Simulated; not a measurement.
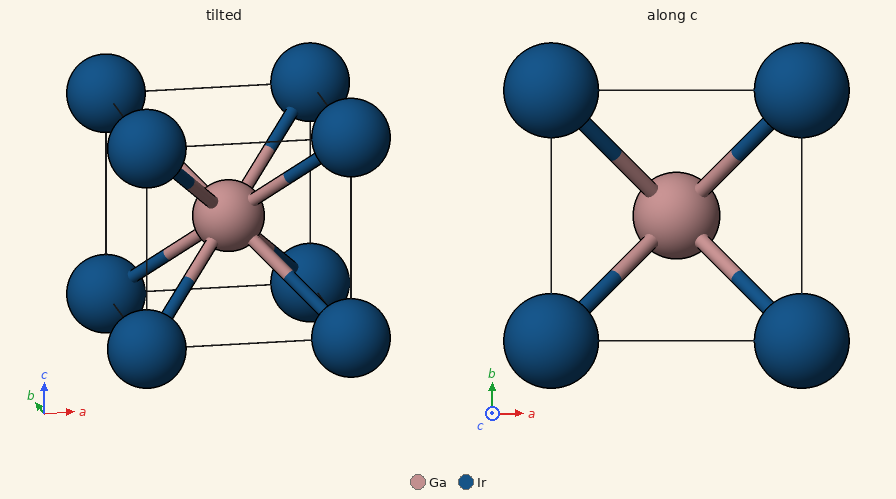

Structure drawing (ball-and-stick), viewed slightly off an axis and along the c axis. The edges of the conventional unit cell are marked.

GaIr, caesium chloride (CsCl, B2) type, space group Pm-3m (No. 221), a = 3.057 Å, b = 3.057 Å, c = 3.057 Å, α = 90.00°, β = 90.00°, γ = 90.00°. The structure was taken from a structure type filled with these elements by a generator (whether the compound takes this form wasn't checked). Earlier steps of the study may have refined or changed the cell and positions. The program was used for an electronic-structure calculation on it.

This one geometry was computed with an electronic-structure code (DFT, plane waves, PAW) at three levels of theory: PBE, PBE with spin-orbit coupling and LDA.

Question: Which level gives the highest pressure at this volume, and what does that say about its equilibrium volume?

Answer: Highest: PBE (0.0 GPa) and PBE with spin-orbit coupling (0.4 GPa), which points to the largest equilibrium volume. Lowest, with the smallest volume: LDA (-13.0 GPa). Levels within 0.5 GPa of each other can't be told apart.

Question: How does the band gap change with the level of theory?

Answer: All levels give a metal.

Question: Collect the results in a table.

Answer:
| level | cutoff (eV) | k-mesh of the run's cell | gap (eV) | pressure (GPa) |
| --- | --- | --- | --- | --- |
| PBE | 420 | 18×18×18 | metal | 0.0 |
| PBE with spin-orbit coupling | 420 | 18×18×18 | metal | 0.4 |
| LDA | 420 | 18×18×18 | metal | -13.0 |

Gaps are taken on the k-mesh, the band path or extra points of each run.

Wall times with 2 atoms in the input: LDA single point, 51 s; PBE single point, 58 s; PBE single point with spin-orbit coupling, 1.8 min. They ran on one thread of Intel Xeon at 2.5 GHz (Skylake/Cascade Lake). Launch command: `dft run input.yaml --threads 1 --pin off --max-ram 2560MiB --backend cpu --events-out ev --progress --plain --runs-dir out`. The times give a sense of scale, and aren't a controlled comparison. The hosts were shared with other jobs. The program was a development build.
